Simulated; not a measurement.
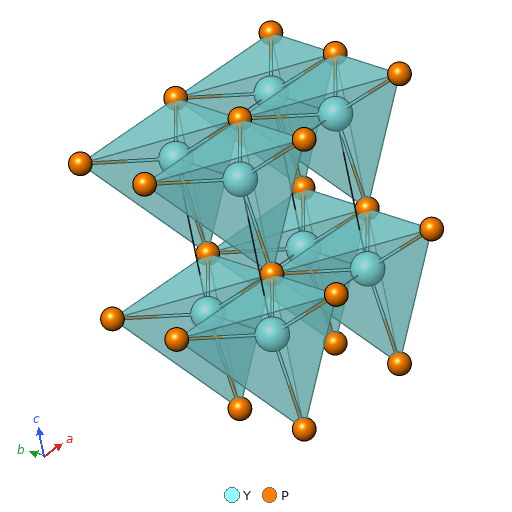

System: YP, space group F-43m (No. 216) (cell built by us, not taken from a database). The picture shows the cell.

Input file:
```
crystal:
  lattice:
    - [0.0, 3.1124, 3.1124]
    - [3.1124, 0.0, 3.1124]
    - [3.1124, 3.1124, 0.0]
  atoms:
    - { symbol: "Y", position: [0.0, 0.0, 0.0] }
    - { symbol: P, position: [0.25, 0.25, 0.25] }
basis:
  ecutwfc: 420
kpoints:
  mp_grid: { grid: [8, 8, 8] }
hamiltonian:
  xc: pbesol
scf:
  occupations: { method: fixed }
output:
  forces: true
  stress: true
  eigenvalues: true
  polarization: {}
magnetization:
  noncollinear: true
  spin_orbit: true
elastic:
  mode: relaxed_ion
  stencil: two_point
```

Command:
```bash
dft run input.yaml --threads 1 --pin off --max-ram 2560MiB --backend cpu --events-out ev --progress --plain --runs-dir out
```

Method: proper piezoelectric stress tensor of an insulator from Berry phases at small strains, Voigt columns xx yy zz yz xz xy, Cartesian axes of the cell vectors; plane waves with PAW datasets, Γ-centred k mesh. Level: PBEsol, spin-orbit.

wave cutoff 420 eV; k mesh 8×8×8; occupations fixed; pressure 0 GPa; ions relaxed; strain amplitude 0.002.

Predict the piezoelectric tensor e in Voigt notation.

The largest components, equal in size at 0.244 C/m², are e14, e25 and e36. Three components exceed 1 % of the largest: e14 = 0.244, e25 = 0.244, e36 = 0.244 C/m².

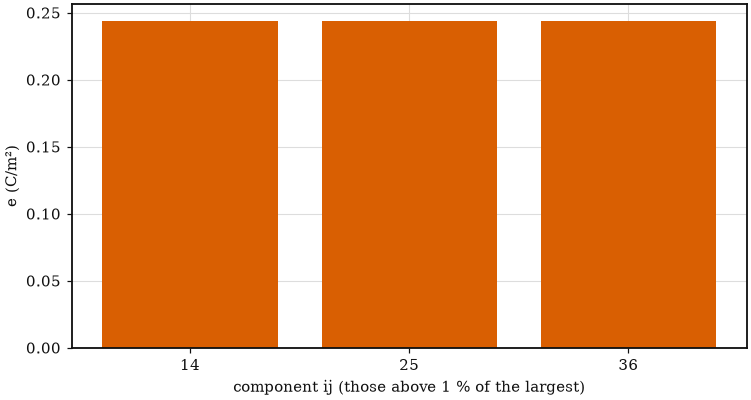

The PBEsol elastic-constant run with spin-orbit coupling behind this (2 atoms in its input) needed 13 min of wall time on one thread of Intel Xeon at 2.5 GHz (Skylake/Cascade Lake), with a peak memory of 0.84 GiB. The host was shared, and the program was a development build.
